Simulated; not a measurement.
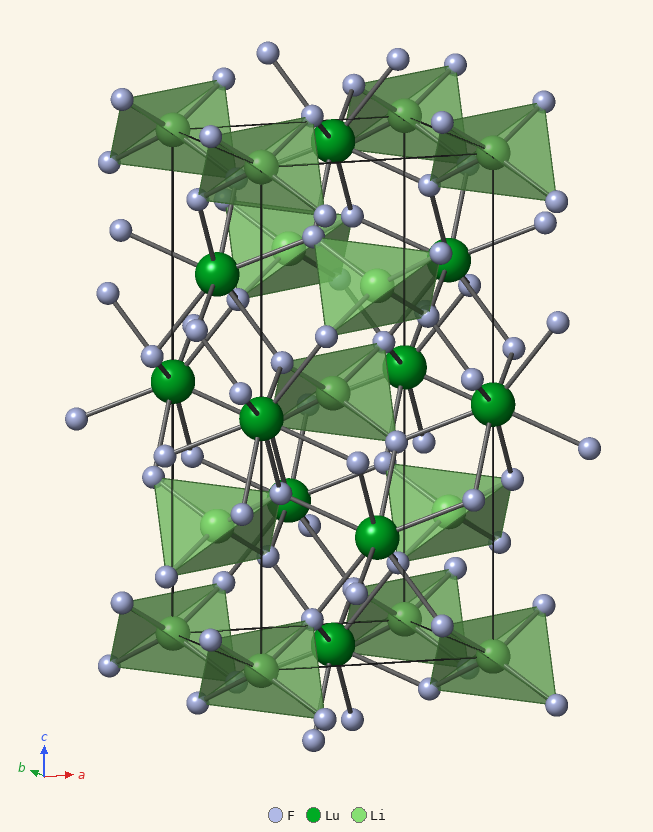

Structure drawing (polyhedral), viewed slightly off an axis. One conventional unit cell is framed, with atoms on its boundary repeated. Some neighbours outside the box are added. Cell: a = 5.11 Å, b = 5.11 Å, c = 10.51 Å, α = 90.00°, β = 90.00°, γ = 90.00°.

The cell started as a generated cell, made by putting these elements into a known structure type (the compound may or may not exist in this form). A relaxation with the program, DFT, PAW plane waves, r2SCAN gave the geometry drawn.

Q: Summary of the structure:

A: The material is LiLuF4. Its lattice is body-centred tetragonal, its space group I4_1/a (No. 88). Cell content: 4 Li, 4 Lu, 16 F, that is 4 formula units. The polyhedra are LiF4 tetrahedra; they share no atoms with one another. Each F has two Lu and one Li in a distorted trigonal planar arrangement (about 2.2 to 2.3 Å to Lu, 1.9 Å to Li). The Lu atoms are each bonded to eight F at about 2.2 to 2.3 Å. The Li atoms are each bonded to four F in a distorted tetrahedral arrangement at about 1.9 Å. The bonds build a three-dimensional framework.

Electronic-structure method: DFT, PAW plane waves, r2SCAN. Parameters: wavefunction cutoff 500 eV, k-points about 0.34 Å⁻¹ apart, cold smearing of 0.023 eV, no spin polarisation.

Q: What does the calculation say: metal or gapped?

A: An insulator at this level, with a gap of 8.05 eV on the k-mesh.

Q: How charged are the atoms, by the Bader scheme?

A: Li +0.92 e; Lu +2.38 e; F -0.82 e.

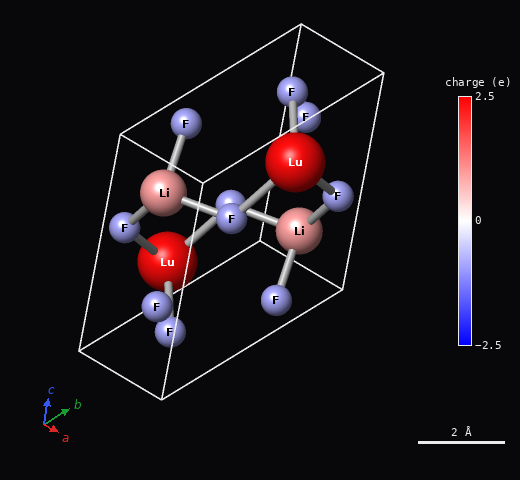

The atoms coloured by those charges. The run's cell of 12 atoms is drawn, so axes and origin can differ from the first picture.

Q: Does this geometry sit at a stationary point of the energy?

A: Yes. All forces vanish to within 0.01 eV/Å. The pressure is 0.0 GPa, close to zero.

Run time: the run behind this (12 atoms in its input) took 3.1 min of wall time on 2 threads of Arm Neoverse N1. The command was `dft run input.yaml --threads 2 --pin off --max-ram 3584MiB --backend cpu --events-out ev --progress --plain --runs-dir out`. The host was shared, and the program was a development build.
